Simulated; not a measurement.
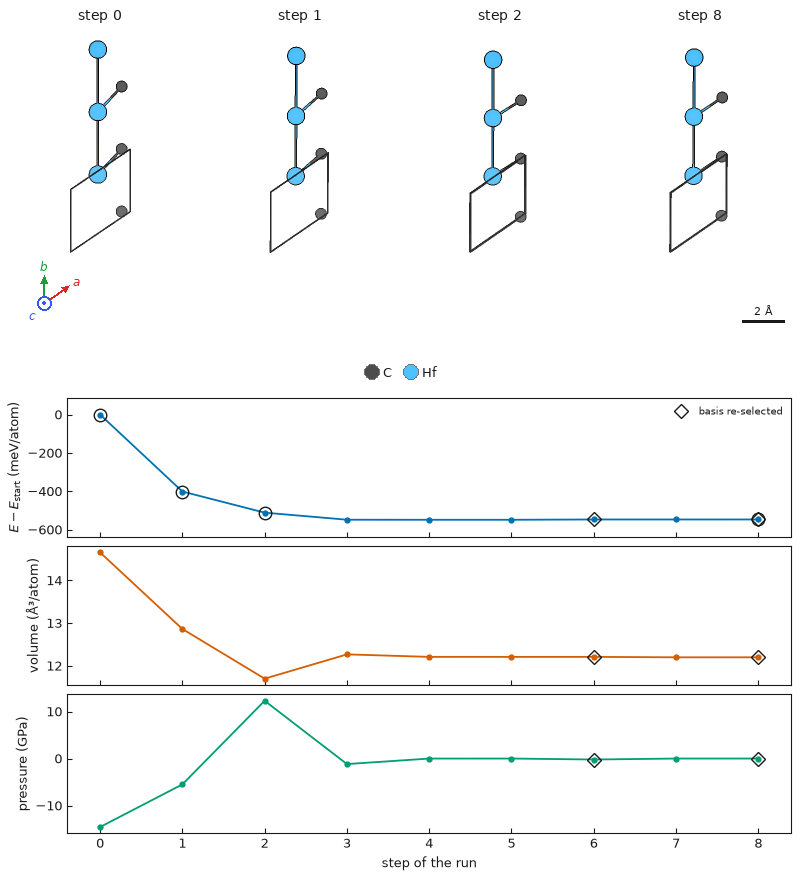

Frames of a relaxation of crystalline HfC (a generated structure, set up in P1), marked on the history of the run. Style: ball-and-stick. Shown: the cell of the calculation, reduced to other axes, repeated 1 × 3 × 1 with one cell outlined, along the c axis. Lengths and directions refer to the drawn axes.

The start is a swapped structure.

These are results of DFT, PAW plane waves, PBEsol, spin-orbit, not measurements. Set-up: plane-wave cutoff 420 eV; k-point mesh 6 × 6 × 6; occupations cold; smearing width 0.2313 eV; spin-orbit; potentials kind: paw_fr; cell and atoms relaxed; at most 80 steps.

**Describe the path.**

The largest moves relative to the cell, 0.27 Å, are those of C and Hf atoms. Largest moves by element: C 0.27 Å, Hf 0.27 Å. Cell: a 3.435 → 3.256 Å (−5.2 %), b 3.438 → 3.255 Å (−5.3 %), c 3.451 → 3.255 Å (−5.7 %), α 60.3° → 60.0°, β 89.4° → 90.0°, γ 60.5° → 60.0°. Volume −16.8 %. Near-neighbour distances that change, for instance: C–Hf 2.872 → 2.302 Å, C–Hf 2.818 → 2.302 Å, C–Hf 2.732 → 2.302 Å, Hf–Hf 3.521 → 3.255 Å. New near contacts form: C–Hf (2.82 → 2.30 Å), C–Hf (2.87 → 2.30 Å). Among the angles between lasting bonds that change: Hf–C–Hf 108.8° → 90.0°, Hf–C–Hf 105.4° → 90.0°, Hf–C–Hf 103.3° → 90.0°. The space group (tolerance 0.01 Å) goes from P1 (No. 1) to Fm-3m (No. 225). After 6 accepted moves (8 points after the start) the energy has fallen by 547 meV per atom. Largest force component: 1.8 eV/Å at the start, under 0.0001 eV/Å at the end. The pressure goes from −14.56 to 0.00 GPa. At 2 points the geometry stayed and the basis and grid were re-selected for the new cell (energy shift of 1.6 meV per atom at most each time). Energy changes below include the shifts from bases selected anew. From step 0 to 1: C and Hf atoms move most (0.13 Å), volume −12.2 %, energy −401 meV per atom. From step 1 to 2: C and Hf atoms move most (0.18 Å), volume −9.0 %, energy −110 meV per atom. From step 2 to 8: C and Hf atoms move most (0.05 Å), volume +4.3 %, energy −35.6 meV per atom.

```json
{"step": "0", "E − E(0), meV/atom": "0.00", "largest force component, eV/Å": "1.7615", "pressure, GPa": "-14.56", "volume, Å³/atom": "14.656", "note": ""}
{"step": "1", "E − E(0), meV/atom": "-401.15", "largest force component, eV/Å": "1.2299", "pressure, GPa": "-5.50", "volume, Å³/atom": "12.862", "note": ""}
{"step": "2", "E − E(0), meV/atom": "-511.34", "largest force component, eV/Å": "0.6465", "pressure, GPa": "12.28", "volume, Å³/atom": "11.698", "note": ""}
{"step": "3", "E − E(0), meV/atom": "-548.22", "largest force component, eV/Å": "0.0026", "pressure, GPa": "-1.18", "volume, Å³/atom": "12.267", "note": ""}
{"step": "4", "E − E(0), meV/atom": "-548.54", "largest force component, eV/Å": "0.0001", "pressure, GPa": "-0.01", "volume, Å³/atom": "12.209", "note": ""}
{"step": "5", "E − E(0), meV/atom": "-548.54", "largest force component, eV/Å": "0.0000", "pressure, GPa": "0.00", "volume, Å³/atom": "12.209", "note": ""}
{"step": "6", "E − E(0), meV/atom": "-546.96", "largest force component, eV/Å": "0.0000", "pressure, GPa": "-0.21", "volume, Å³/atom": "12.209", "note": "same geometry, new basis"}
{"step": "7", "E − E(0), meV/atom": "-546.98", "largest force component, eV/Å": "0.0000", "pressure, GPa": "0.00", "volume, Å³/atom": "12.198", "note": ""}
{"step": "8", "E − E(0), meV/atom": "-546.92", "largest force component, eV/Å": "0.0000", "pressure, GPa": "0.00", "volume, Å³/atom": "12.198", "note": "same geometry, new basis"}
```

Run time: the run behind this (2 atoms in its input) took 90 s on 2 threads of Intel Xeon Platinum 8488C (Sapphire Rapids), with a peak memory of 0.69 GiB. The command was `dft run input.yaml --threads 2 --pin off --max-ram 2560MiB --backend cpu --events-out ev --progress --plain --runs-dir out`. The host was shared, so the time is rough. The program was a development build.
